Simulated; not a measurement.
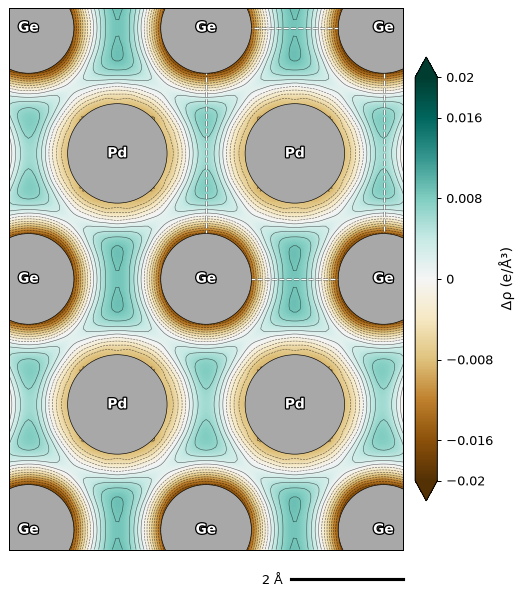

GePd. Difference of the valence pseudo-densities of two functionals at the same geometry, on the (101) plane of the calculation cell: one of BLYP and PBE less the other.

Space group Pm-3m; a generated structure, not necessarily the stable one.

Both computed with an electronic-structure code (plane waves, PAW), on the same k-point mesh. Grey discs cover the atomic cores.

### Which was subtracted from which, and what does the map show?

It is PBE less BLYP. Against BLYP, PBE gives less density around Ge (−0.008 e/Å³ on average at 1.0 Å from the nucleus), less density around Pd (−0.006 e/Å³ on average at 1.0 Å from the nucleus) and more density in the space between the atoms (+0.007 e/Å³ on average).

Wall-clock times with 2 atoms in the input: PBE band structure, 1.3 s; BLYP band structure, 1.4 s. They ran on 2 threads of Arm Neoverse V2. Each time covers all that its run computed. The hosts were shared, and the program was a development build.
